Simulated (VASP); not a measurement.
# Rh (slab): what the fields show

```
Rh
1.0
     3.86690    0.00000    0.00000
    -1.93345   10.04650    0.00000
     0.00000    0.00000   38.07204
Rh
20
Direct
  0.66667 0.33333 0.42840
  0.06667 0.13333 0.42840
  0.46667 0.93333 0.42840
  0.86667 0.73333 0.42840
  0.26667 0.53333 0.42840
  0.56667 0.13333 0.47498
  0.96667 0.93333 0.47498
  0.36667 0.73333 0.47498
  0.76667 0.53333 0.47498
  0.16667 0.33333 0.47498
  0.46667 0.93333 0.52501
  0.86667 0.73333 0.52501
  0.26667 0.53333 0.52501
  0.66667 0.33333 0.52501
  0.06667 0.13333 0.52501
  0.36667 0.73333 0.57160
  0.76667 0.53333 0.57160
  0.16667 0.33333 0.57160
  0.56667 0.13333 0.57160
  0.96667 0.93333 0.57160
```

Computed with VASP, Kohn-Sham DFT of a periodic cell, PBE, VASP PAW PBE potentials, recommended.

In a PAW calculation such maps are meaningful between the atoms, not at the nuclei.

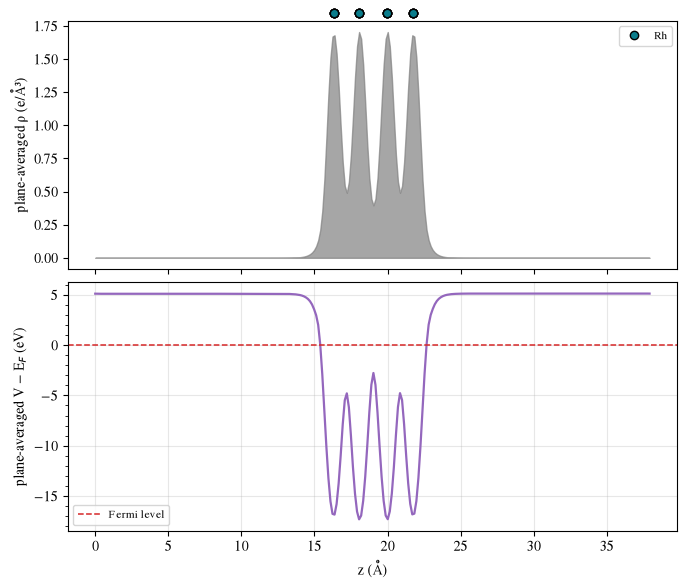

Figure 1. Plane average of the electrostatic potential (local pseudopotential plus Hartree) felt by an electron and of the valence electron density across the slab. Circles mark the heights of the atoms.

How far above the Fermi level of the calculation is the vacuum level?

5.1 eV.

How thick is the slab, and how wide the vacuum?

The outermost nuclei are 5.5 Å apart, in 4 atomic planes; the rest of the cell's height, 32.6 Å, is vacuum.

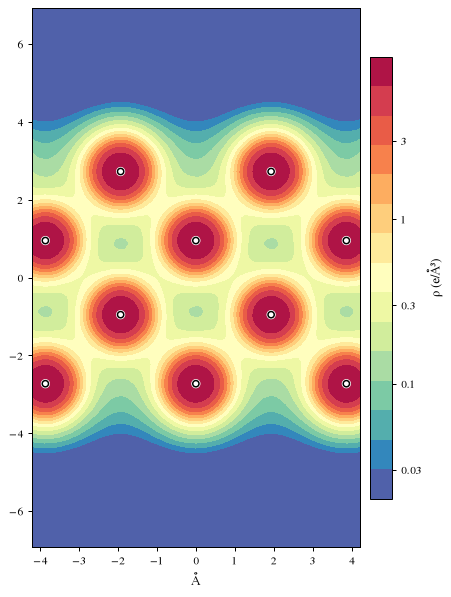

Figure 2. Valence electron density on the (010) plane of the calculation cell, a cut from vacuum to vacuum. Circles mark the nuclei in the plane (Rh).

What does the map show?

The plane passes through Rh nuclei.
Rh–Rh (2.62 Å): ρ is about 0.41 e/Å³ halfway.
The density dies away to nearly zero in the vacuum.

The VASP run behind this took 61 min of wall time on 4 MPI ranks of Intel Xeon 6975P-C (Granite Rapids). The command was `mpirun -np 4 vasp_std > vasp.out`. The host was shared with other jobs, which can slow a run.
